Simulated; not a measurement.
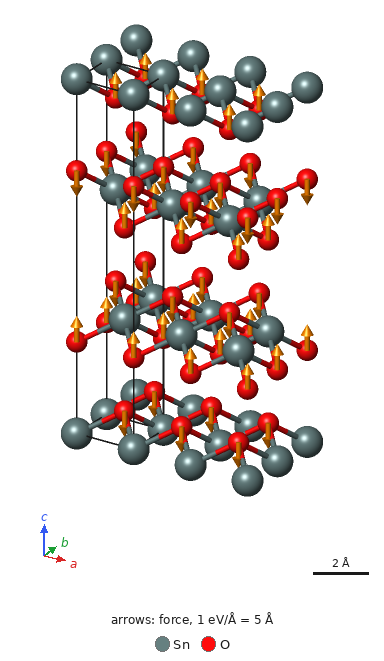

Starting geometry of crystalline SnO2 (built on the PbI2-166 type type) with the computed forces as orange arrows. A ball-and-stick model of the conventional cell (3 times the calculation's cell), repeated 3 × 2 × 1 with one cell outlined, seen slightly off an axis. Lengths and directions refer to the drawn axes.

Level of theory: DFT, r2SCAN+rVV10, plane waves, PAW.

Input
```yaml
crystal:
  lattice:
    - [1.6054916097, 0.9269310115, 4.423736952]
    - [-1.6054916097, 0.9269310115, 4.423736952]
    - [0.0, -1.8538620276, 4.423736951]
  atoms:
    - { symbol: Sn, position: [0.0, 0.0, 0.0] }
    - { symbol: O, position: [0.7412900649, 0.7412900649, 0.7412900649] }
    - { symbol: O, position: [0.2587099351, 0.2587099351, 0.2587099351] }
kpoints:
  mp_grid: { grid: [8, 8, 8] }
hamiltonian:
  xc: r2scan
  dispersion: rvv10
scf:
  occupations: { method: fermi_dirac, width: 0.03 }
relax:
  f_tol: 0.01
  cell: {}
  max_steps: 120
```

Launched with:
```bash
dft run input.yaml --threads 2 --pin off --max-ram 2211MiB --backend cpu --events-out ev --progress --plain --runs-dir out
```

What follows when this structure is relaxed?

It isn't relaxed: the largest force vector, on O atoms, is 0.20 eV/Å. Measured relative to the changing cell, the final displacements run against the starting forces (cosine between the two patterns −1.00). The energy falls by 6.3 meV per atom in 5 accepted moves (6 points after the start). Largest force component: 0.2 eV/Å at the start, 0.00023 eV/Å at the end. Pressure: −3.16 GPa at the start and 0.01 GPa at the end. The SCF was repeated once at an unchanged geometry on a basis and grid sized afresh for the cell, which shifted the energy by 0.3 meV per atom at most. The largest moves relative to the cell, 0.034 Å, are those of O2 and O3. O3 goes along −c. Sn stays in place. The drawn cell changes as follows: a = b 3.211 → 3.213 Å (+0.1 %), c 13.271 → 12.509 Å (−5.7 %); the volume changes by −5.6 %. Among the contacts that change: Sn1–O2 2.102 → 2.092 Å. The space group stays R-3m (No. 166). The run took 43 s on 2 threads of Intel(R) Xeon(R) Processor @ 2.70GHz, with other jobs on the host, peak memory 0.55 GiB.
